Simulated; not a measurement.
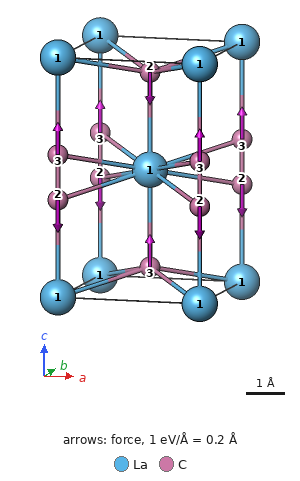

Starting geometry of solid LaC₂ (built on the CaC2 type) with the computed forces as purple arrows. The picture is a ball-and-stick view of the conventional cell (2 times the calculation's cell), seen slightly off an axis. Lengths and directions refer to the drawn axes.

Theory: DFT PBEsol, scalar-relativistic, plane waves, PAW.

Input
```yaml
crystal:
  lattice:
    - [-1.9983089852, 1.9983089852, 3.2774322175]
    - [1.9983089852, -1.9983089852, 3.2774322175]
    - [1.9983089852, 1.9983089852, -3.2774322175]
  atoms:
    - { symbol: La, position: [0.0, 0.0, 0.0] }
    - { symbol: C, position: [0.406, 0.406, 0.0] }
    - { symbol: C, position: [0.594, 0.594, 0.0] }
basis:
  ecutwfc: 420
  ecutrho_ratio: 4
kpoints:
  mp_grid: { grid: [12, 12, 12] }
hamiltonian:
  xc: pbesol
scf:
  occupations: { method: gaussian, width: 0.05 }
output:
  forces: true
  stress: true
  eigenvalues: true
relax:
  f_tol: 0.01
  max_steps: 60
  cell: { stress_tol: 0.04 }
```

Command:
```bash
dft run input.yaml --threads 4 --pin off --max-ram 8192MiB --backend cpu --events-out ev --progress --plain --runs-dir out
```

Q: What follows when this structure is relaxed?

A: It isn't relaxed: the largest force vector, on C atoms, is 4.57 eV/Å. The atoms end up moving mostly along the starting forces (cosine between the two patterns 1.00). The largest moves relative to the cell, 0.034 Å, are those of C2 and C3. C3 goes along +c. La stays in place. Cell: a = b 3.997 → 3.892 Å (−2.6 %), c 6.555 → 6.526 Å (−0.4 %). Volume −5.6 %. Some distances before and after: La1–C2 2.892 → 2.827 Å, C2–C3 1.232 → 1.295 Å, La1–C2 (another image) 2.661 → 2.616 Å. The space group stays I4/mmm (No. 139). The energy falls by 62.0 meV per atom in 5 accepted moves (7 points after the start). The largest force component goes from 4.6 to 0.00054 eV/Å. Pressure: 0.61 GPa at the start and 0.00 GPa at the end. At 2 points the geometry stayed and the basis and grid were re-selected for the new cell (energy shift of 0.9 meV per atom at most each time).

The PBEsol cell relaxation behind this (3 atoms in its input) needed 17 s (wall time) on 4 threads of AMD EPYC 7R43 (Zen 3), with a peak memory of 0.47 GiB. The host was shared, so the time is rough. The program was a development build.
